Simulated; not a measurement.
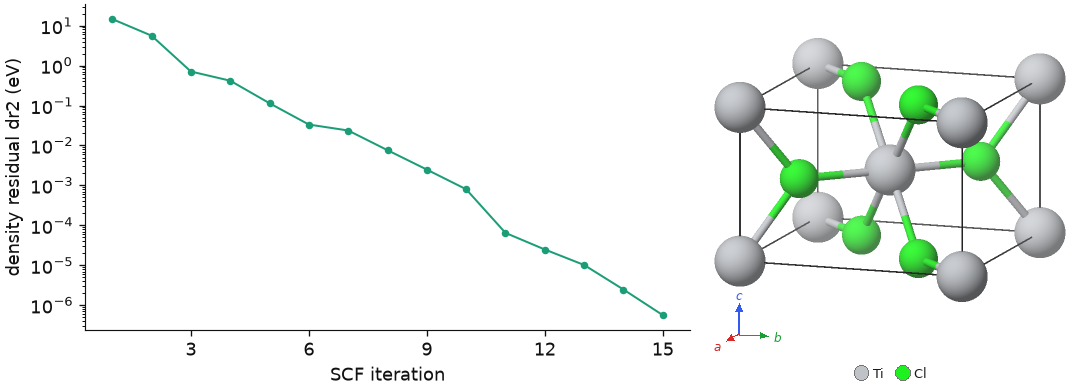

Beside the plot: the structure in its conventional cell.

The plot shows the SCF iterations of a calculation: density residual dr2. dr2 is the charge part; the magnetisation has a residual of its own.

Program: an electronic-structure code.

```
crystal:
  lattice:
    - [5.8637393594, 0.0, 0.0]
    - [0.0, 5.8637393594, 0.0]
    - [0.0, 0.0, 3.9083530311]
  atoms:
    - { symbol: Ti, position: [0.0, 0.0, 0.0], spin: 1.0 }
    - { symbol: Ti, position: [0.5, 0.5, 0.5], spin: 1.0 }
    - { symbol: Cl, position: [0.3026465161, 0.3026465161, 0.0] }
    - { symbol: Cl, position: [0.6973534839, 0.6973534839, 0.0] }
    - { symbol: Cl, position: [0.8026465161, 0.1973534839, 0.5] }
    - { symbol: Cl, position: [0.1973534839, 0.8026465161, 0.5] }
basis:
  ecutwfc: 500
kpoints:
  mp_grid: { grid: [6, 6, 10] }
hamiltonian:
  xc: r2scan
scf:
  occupations: { method: gaussian, width: 0.02 }
output:
  forces: true
  stress: true
  eigenvalues: true
  populations: true
magnetization:
  spin_polarized: true
```

Run as:
```bash
dft run input.yaml --threads 1 --pin off --max-ram 2560MiB --backend cpu --events-out ev --progress --plain --runs-dir out
```

Was self-consistency reached?

Answer. It was still iterating, at step 15, when the time limit ended it. The residual is still falling at the last step (down to 6 × 10⁻⁷).

Read the residual at the first and at the last step drawn.

Answer. It starts near 10 and ends near 6 × 10⁻⁷ eV.

The r2SCAN single point behind this (6 atoms in its input) was stopped at its time limit after 2.8 min of wall time on one thread of Intel Xeon at 2.5 GHz (Skylake/Cascade Lake), with a peak memory of 0.98 GiB. The host was shared with other jobs. The program was a development build.
